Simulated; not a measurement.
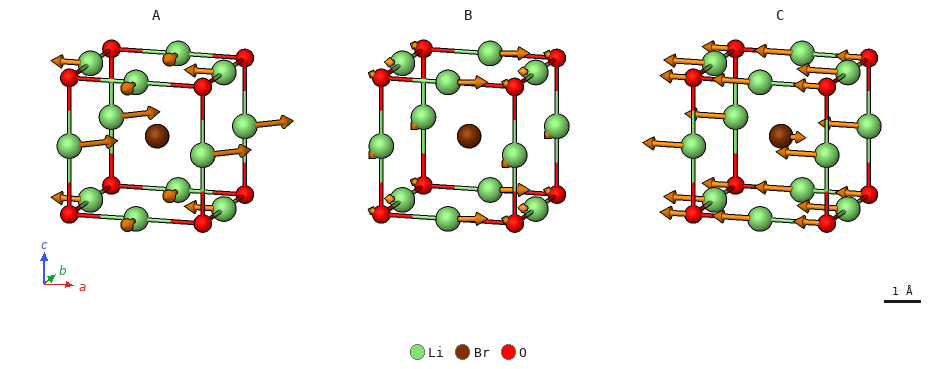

Modes of a crystal of Li$_{3}$BrO (a generated structure), space group Pm-3m (No. 221), at the zone centre (one member of each degenerate set). Displacements are drawn as orange arrows; their common scale and sign are arbitrary. Style: ball-and-stick. Shown: the cell of the calculation, slightly off an axis. Only the shorter bonds are drawn.

Computed with DFT PBE, scalar-relativistic, plane waves, PAW.

Frequencies are those without the non-analytic (LO–TO) term.

Which are infrared-active and which Raman-active?

Answer. A is T₂u, silent by symmetry (neither infrared- nor Raman-active) (250 cm⁻¹). B is T₁u, infrared-active by symmetry (435 cm⁻¹). C is T₁u, infrared-active by symmetry (154 cm⁻¹). The crystal has a centre of inversion, so no mode is both.

Cost: the PBE phonon run behind this took 1.9 min of wall time on one thread of Intel Xeon Platinum 8488C (Sapphire Rapids), with a peak memory of 0.71 GiB. The host was shared with other jobs. The program was a development build.
